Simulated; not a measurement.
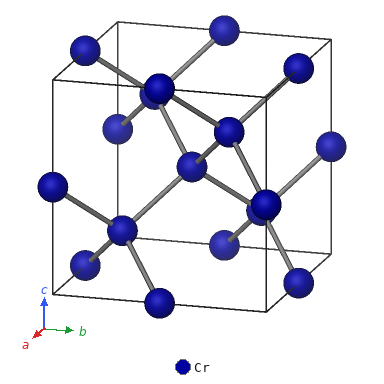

System: Cr, space group Fd-3m (No. 227). The picture shows the conventional cell.

The given structure:
```cif
data_structure
_symmetry_space_group_name_H-M 'P 1'
_symmetry_Int_Tables_number 1
_cell_length_a 3.9259
_cell_length_b 3.9259
_cell_length_c 3.9259
_cell_angle_alpha 60.000
_cell_angle_beta 60.000
_cell_angle_gamma 60.000
_cell_volume 42.79
loop_
_atom_site_label
_atom_site_type_symbol
_atom_site_fract_x
_atom_site_fract_y
_atom_site_fract_z
_atom_site_occupancy
Cr1 Cr 0.12500 0.12500 0.12500 1
Cr2 Cr 0.87500 0.87500 0.87500 1
```

One of the inputs:
```
crystal:
  lattice:
    - [0.0, 2.7385218196, 2.7385218196]
    - [2.7385218196, 0.0, 2.7385218196]
    - [2.7385218196, 2.7385218196, 0.0]
  atoms:
    - { symbol: Cr, position: [0.125, 0.125, 0.125], spin: 2.902 }
    - { symbol: Cr, position: [0.875, 0.875, 0.875], spin: -2.902 }
hamiltonian:
  xc: revpbe
  pseudopotentials:
    kind: paw
    paw:
      Cr: "pseudopotentials/Cr.paw"
basis:
  ecutwfc: 420
  fft_grid_basis: typed
kpoints:
  mp_grid: { grid: [11, 11, 11], shift: [0, 0, 0] }
magnetization:
  spin_polarized: true
scf:
  occupations: { method: fermi_dirac, width: 0.05 }
  lower_state_search: "off"
output:
  stress: true
```

Calculation: plane-wave DFT, scalar-relativistic PAW made under PBE with cores redone for the functional, no dispersion; the given relaxed cell is scaled uniformly, energy at zero smearing counts from the unscaled cell, pressure at the given Fermi-Dirac smearing is positive in compression. Level: revPBE, spin-polarised. The state reached is antiferromagnetic.

| setting | value |
| --- | --- |
| wave cutoff | 420 eV |
| smearing width | 0.05 eV |
| k mesh | 11×11×11 |

V(given) is 21.39 Å³/atom.

Describe the result: the energy change per atom and pressure against V/V(given). The V/V(given) takes the values 0.88, 0.92, 0.96, 1.00, 1.04, 1.08, 1.12.

A third-order Birch–Murnaghan fit gives V0 = 21.36 Å³/atom, B0 = 26.6 GPa and B′ = 4.8. The energy change per atom is 31.91 meV at V/V(given) 0.88 and 21.00 meV at 1.12; the lowest computed point is at V/V(given) 1.00 (0.00 meV). The pressure falls from 4.54 GPa at V/V(given) 0.88 to −2.30 GPa at 1.12, and changes sign near 1.00.

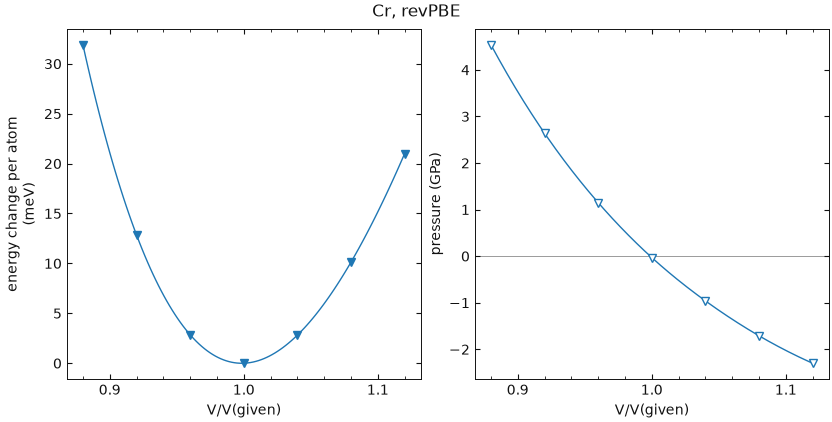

Keep in mind: search for a lower magnetic state is off.

Cost: 7 timed runs behind this (revPBE equation of state; inputs of 2 atoms) took 2.8 to 3.9 s of wall time each (median 3.4 s), on 2 threads of Intel Xeon 6975P-C (Granite Rapids). The hosts were shared, so the times are rough. The program was a development build.
